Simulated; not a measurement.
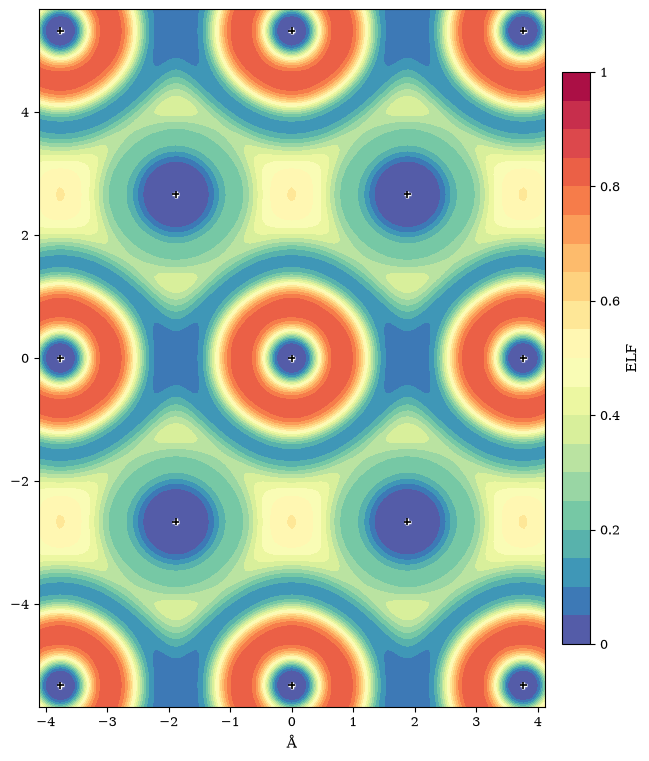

The electron localisation function on a plane through atoms (crosses mark nuclei in the plane).

The calculation used DFT r2SCAN, scalar-relativistic, plane waves, PAW.

Candidates:
A. LaZn, a = 3.76 Å, b = 3.76 Å, c = 3.76 Å, α = 90.00°, β = 90.00°, γ = 90.00°. Space group Pm-3m; started from the CsCl prototype; computed without spin polarisation.
B. ScC, a = 4.68 Å, b = 4.68 Å, c = 4.68 Å, α = 90.00°, β = 90.00°, γ = 90.00°. Space group Fm-3m; started from the rocksalt prototype, which need not be the ambient phase; computed without spin polarisation.

### Which candidate gave the map?

Candidate A: LaZn on the (11̄0) plane of the conventional cell, which holds La and Zn. La–Zn (3.26 Å): the ELF is about 0.15 at the midpoint (no shared electron pair shows on this line).

Run times: of two timed runs behind this (r2SCAN single point), the shorter needed 2.1 s of wall time and the longer 6.3 s, on 2 threads of Arm Neoverse V1 or Intel Xeon Platinum 8488C (Sapphire Rapids). Shared hosts; development build.
